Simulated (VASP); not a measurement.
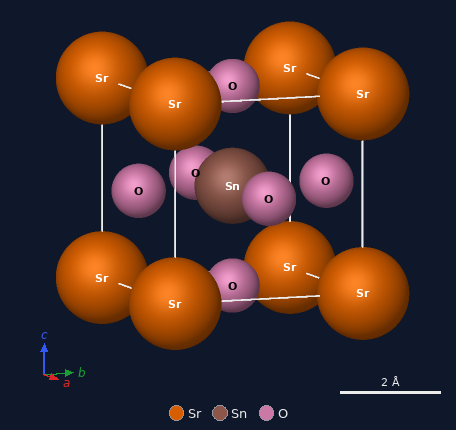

Drawn in the spheres-only manner and seen slightly off an axis. The conventional unit cell is drawn as a box.

SrSnO₃, space group Pm-3m (No. 221), a = 4.06 Å, b = 4.06 Å, c = 4.06 Å, α = 90.00°, β = 90.00°, γ = 90.00°.

Method used: DFT, LDA, plane waves, PAW in VASP. It ran with 520 eV cutoff, 6×6×6 k-mesh, Gaussian smearing of 0.01 eV.

Classify it as metallic or gapped, with the value.

A semiconductor at this level, with a gap of 1.32 eV, indirect; the smallest direct gap is 2.18 eV.

Give the pressure and its sign.

The computed pressure is -4.1 GPa (stretched: it would shrink).

It goes back to a structure type filled with these elements by a generator (whether the compound takes this form wasn't checked). Earlier steps of the study, as a rule a relaxation of our own, may have changed the cell and positions, so they can lie some per cent off the listed ones. It was run through VASP as a DFT input.

At this level of theory the run's own cell isn't at rest (stretched, at -4 GPa), so its distances can differ from those at equilibrium, the more so the softer the solid.

The LDA single point behind this (5 atoms in its input) took 32 s on one MPI rank of Intel Xeon Platinum 8488C. Launch command: `mpirun -np 1 vasp_std`. The host was shared with other jobs, which can slow a run.
